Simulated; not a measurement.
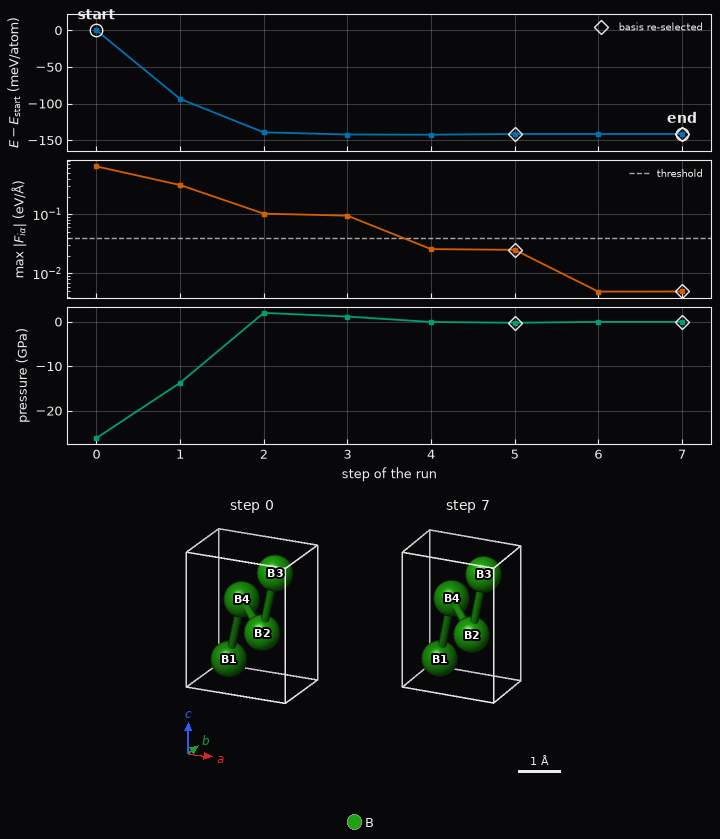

First and last geometry of a relaxation of solid B (built on the alpha-gallium_64 type) (coarse preliminary run), with the history of the run. The picture is a ball-and-stick view of the cell of the calculation, seen slightly off an axis.

Case: alpha-gallium type (Cmce, No. 64).

Level of theory: DFT PBE, scalar-relativistic, plane waves, PAW.

Input
```yaml
crystal:
  lattice:
    - [1.6305061821, -2.7634056047, 0.0]
    - [1.6305061821, 2.7634056047, 0.0]
    - [0.0, 0.0, 3.2653500666]
  atoms:
    - { symbol: B, position: [0.1525, 0.8475, 0.0785] }
    - { symbol: B, position: [0.6525, 0.3475, 0.4215] }
    - { symbol: B, position: [0.8475, 0.1525, 0.9215] }
    - { symbol: B, position: [0.3475, 0.6525, 0.5785] }
basis:
  ecutwfc: 420
kpoints:
  mp_grid: { grid: [6, 6, 6] }
hamiltonian:
  xc: pbe
scf:
  occupations: { method: gaussian, width: 0.1 }
  lower_state_search: "off"
output:
  forces: true
  stress: true
  eigenvalues: true
relax:
  adjacent_minimum: "off"
  f_tol: 0.04
  max_steps: 70
  cell: { stress_tol: 0.4 }
```

Did the run converge, and what did it change?

It converged. The largest moves relative to the cell, 0.043 Å, are those of B1, B2, B3 and B4. B4 goes along [−1 1 3]. Cell: a = b 3.209 → 3.040 Å (−5.2 %), c 3.265 → 3.263 Å (−0.1 %), γ 118.9° → 122.1°. Volume −13.1 %. Among the contacts that change: B1–B2 1.978 → 1.804 Å, B1–B3 2.021 → 1.873 Å, B1–B4 1.956 → 1.913 Å. The space group stays Cmce (No. 64). After 5 accepted moves (7 points after the start) the energy has fallen by 141 meV per atom. The largest force component goes from 0.65 to 0.0049 eV/Å. The pressure goes from −26.13 to −0.03 GPa. At 2 points the geometry stayed and the basis and grid were re-selected for the new cell (energy shift of 1.0 meV per atom at most each time).

```tsv
step	E − E(0), meV/atom	largest force component, eV/Å	pressure, GPa	volume, Å³/atom	note
0	0.00	0.6477	-26.13	7.356	
1	-93.50	0.3134	-13.72	6.841	
2	-139.06	0.1027	2.00	6.347	
3	-142.05	0.0949	1.16	6.362	
4	-142.28	0.0258	-0.04	6.394	
5	-141.31	0.0251	-0.22	6.394	same geometry, new basis
6	-141.35	0.0049	-0.03	6.390	
7	-141.34	0.0049	-0.03	6.390	same geometry, new basis
```

Run time: the PBE cell relaxation behind this (4 atoms in its input) took 4.2 s (wall time) on one thread (processor not recorded). The program was a development build.
